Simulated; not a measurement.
System: OF₂, space group Fm-3m (No. 225) (one of a set of cubic test structures, which need not be the stable phase).

One of the inputs:
```
crystal:
  lattice:
    - [0.0, 2.492298744731, 2.492298744731]
    - [2.492298744731, 0.0, 2.492298744731]
    - [2.492298744731, 2.492298744731, 0.0]
  atoms:
    - { symbol: F, position: [0.25, 0.25, 0.25] }
    - { symbol: F, position: [0.75, 0.75, 0.75] }
    - { symbol: O, position: [0, 0, 0] }
kpoints:
  mp_grid: { grid: [38, 38, 38] }
hamiltonian:
  xc: pbe
  pseudopotentials: { kind: paw }
scf:
  occupations: { method: fermi_dirac, width: 0.061225619053 }
output:
  forces: true
  stress: true
```

Run as:
```bash
dft run input.yaml --threads 2
```

How it was computed, with a development build: equation of state of a cubic crystal from periodic Kohn-Sham density functional theory without spin, third-order Birch-Murnaghan fit to the free energies; pressure corrected for the finite basis. Level: PBE.

- structure type: antifluorite
- atoms in cell: 3
- space group number: 225
- lattice centring: face-centred primitive
- k mesh: 38×38×38
- occupation method: Fermi–Dirac
- occupation width: 0.06123 eV
- wave cutoff: 420 eV
- datasets: soft-1 PAW
- density tolerance: 1e−07 eV
- bands: 14
- density cutoff ratio: 4
- search for lower states: default

Describe the result: the energy above the lowest point and pressure against volume. The volume takes the values 9.70, 9.91, 10.11, 10.32, 10.53, 10.73, 10.94 Å³/atom.

A third-order Birch–Murnaghan fit gives V0 = 10.33 Å³/atom, B0 = 80.2 GPa and B′ = 5.1. The energy above the lowest point is 10.8 meV/atom at volume 9.70 Å³/atom and 8.1 meV/atom at 10.94 Å³/atom; the lowest computed point is at volume 10.32 Å³/atom (0.0 meV/atom). The pressure falls from 5.883 GPa at volume 9.70 Å³/atom to −3.986 GPa at 10.94 Å³/atom, and changes sign near 10.33 Å³/atom.

```csv
volume (Å³/atom),energy above the lowest point (meV/atom),pressure (GPa)
9.70,10.8,5.883
9.91,4.7,3.705
10.11,1.2,1.773
10.32,0.0,0.060
10.53,0.9,-1.458
10.73,3.7,-2.800
10.94,8.1,-3.986
```

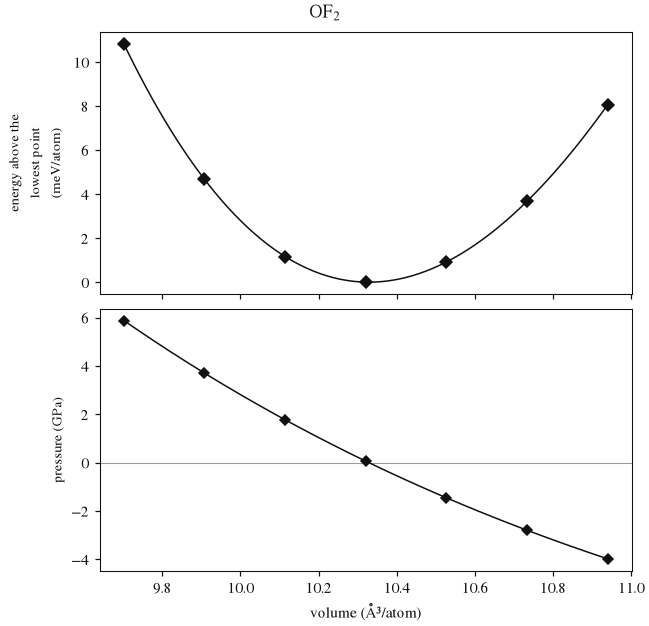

Caveats: cubic model structure, not the ambient form; no spin polarisation, a magnetic state may lie lower.
